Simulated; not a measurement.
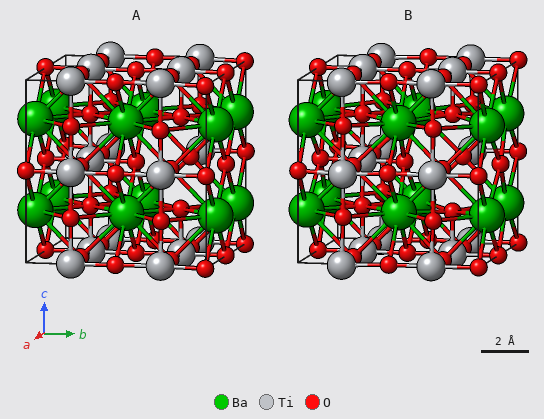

Two geometries of a defect cell of composition Ba₈Ti₇O₂₄, drawn at one scale. One is the start of a relaxation, the other its converged end. The picture is a ball-and-stick view of the cell of the calculation (origin shifted), seen slightly off an axis.

All numbers below come from an electronic-structure code, DFT, PBEsol, PAW, plane waves. (plane-wave cutoff 420 eV; k-point mesh 1 × 1 × 1; mesh shifted by (0.25, 0.25, 0.25); collinear spin; atoms relaxed in a fixed cell; force threshold 0.03 eV/Å; at most 80 steps)

Which geometry has the lower energy?

Answer. Structure B is the relaxed one. Over 9 geometry steps the energy falls by 1.126 eV per cell of the calculation. The largest force component goes from 1.8 to 0.011 eV/Å. An O atom moves most: 0.16 Å roughly along [−1 −3 0]. By element the largest moves are O 0.16 Å, Ti 0.11 Å, Ba 0.09 Å. The lattice vectors keep their values. Among the contacts that change: Ba–Ti 3.445 → 3.624 Å, O–Ti 2.011 → 1.854 Å, O–Ti 2.011 → 1.880 Å, O–Ti 1.986 → 1.861 Å. Bond angles that change, for instance: Ba–O–Ba 179.5° → 172.2°, Ba–O–Ti 88.9° → 95.9°, O–Ti–O 179.4° → 172.6°.

Limits of the set-up: the periodic images lie only 7.9 Å apart, so the values are limited by the cell's size.

The PBEsol relaxation behind this (39 atoms in its input) took 85 s of wall time on 7 threads of Arm Neoverse V2. The command was `dft run in.yaml --threads 7 --pin off --max-ram 13300MiB --runs-dir r --events-out ev --progress --plain`. The host was shared, so the time is rough. The program was a development build.
